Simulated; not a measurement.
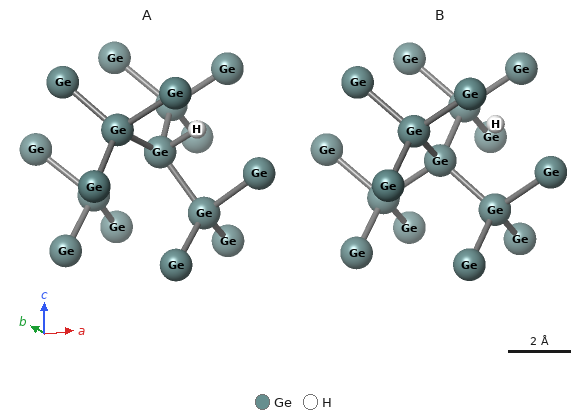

Two geometries of a defect cell of composition Ge64H (cell charge +2), drawn at one scale. One is the start of a relaxation, the other its converged end. Style: ball-and-stick. Shown: the atoms within 4.2 Å of the atom that moves most (axes of the cell of the calculation (origin shifted)), slightly off an axis.

The calculation used an electronic-structure code, DFT, PBEsol, PAW, plane waves. Settings: plane-wave cutoff 420 eV; k-point mesh 1 × 1 × 1; mesh shifted by (0.25, 0.25, 0.25); collinear spin; atoms relaxed in a fixed cell; force threshold 0.03 eV/Å; at most 80 steps.

**Which geometry has the lower energy?**

Structure A is the relaxed one. The largest move is that of a Ge atom, 0.56 Å along [1 −1 1]. Largest moves by element: Ge 0.56 Å, H 0.25 Å. The lattice vectors keep their values. Near-neighbour distances that change, for instance: Ge–H 2.417 → 1.645 Å, Ge–Ge 2.485 → 2.909 Å, Ge–Ge 2.483 → 2.433 Å, Ge–Ge 2.500 → 2.463 Å. New near contacts form, among them: Ge–H (2.42 → 1.64 Å). Bond angles that change, for instance: Ge–Ge–Ge 107.7° → 92.3°, Ge–Ge–Ge 108.6° → 93.4°, Ge–Ge–Ge 110.3° → 119.9°. The energy falls by 0.859 eV per cell of the calculation in 10 geometry steps. The largest force component goes from 0.69 to 0.016 eV/Å. The program noted that the starting moments weren't kept. Cost: 19 s on 1 × NVIDIA GB200 with 8 threads of Arm Neoverse-V2, peak memory 2.1 GiB.

Limits of the set-up: the cell is charged, on a uniform background, and energies carry no finite-size correction.
